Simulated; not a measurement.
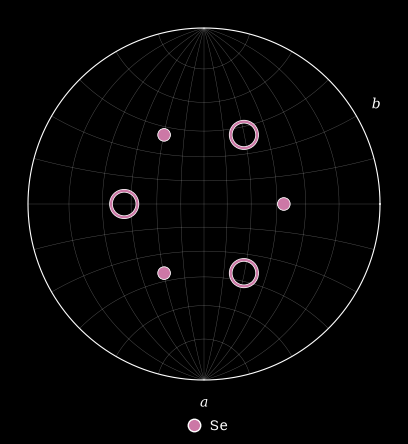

For WSe₂, the input geometry of an electronic-structure calculation (not necessarily at equilibrium); the starting structure was generated, so it need not be a known form of this composition: directions from one tungsten atom at (0, 0, 0) to its bonded neighbours, in stereographic projection down c (filled: above the plane of the page or in it, open: below). Symmetry computed with spglib at a tolerance of 0.002 Å; standard conventional cell.

Neighbours are counted up to 3.26 Å for Se.

```cif
data_structure
_symmetry_space_group_name_H-M 'P 1'
_symmetry_Int_Tables_number 1
_cell_length_a 3.3153
_cell_length_b 3.3153
_cell_length_c 6.5192
_cell_angle_alpha 90.000
_cell_angle_beta 90.000
_cell_angle_gamma 120.000
_cell_volume 62.06
loop_
_atom_site_label
_atom_site_type_symbol
_atom_site_fract_x
_atom_site_fract_y
_atom_site_fract_z
_atom_site_occupancy
W1 W 0.00000 0.00000 0.00000 1
Se1 Se 0.33333 0.66667 0.25717 1
Se2 Se 0.66667 0.33333 0.74283 1
```

### How many neighbours are there, and at what angles?

6: 6 Se at 2.54 Å. Angles between bonds: 81° (6×), 99° (6×), 180° (3×).

### What is the site's symmetry in the crystal?

Point group -3m (D3d), order 12: one threefold axis, three twofold axes, three mirror planes, an inversion centre. In No. 164, P-3m1 this is Wyckoff position 1a.

The PBE single point behind this (3 atoms in its input) took 1.7 s of wall time on 4 threads (processor not recorded). Launch command: `dft run input.yaml --threads 4 --pin off --max-ram 3686MiB --backend cpu --events-out ev --progress --plain --runs-dir out`. The program was a development build.
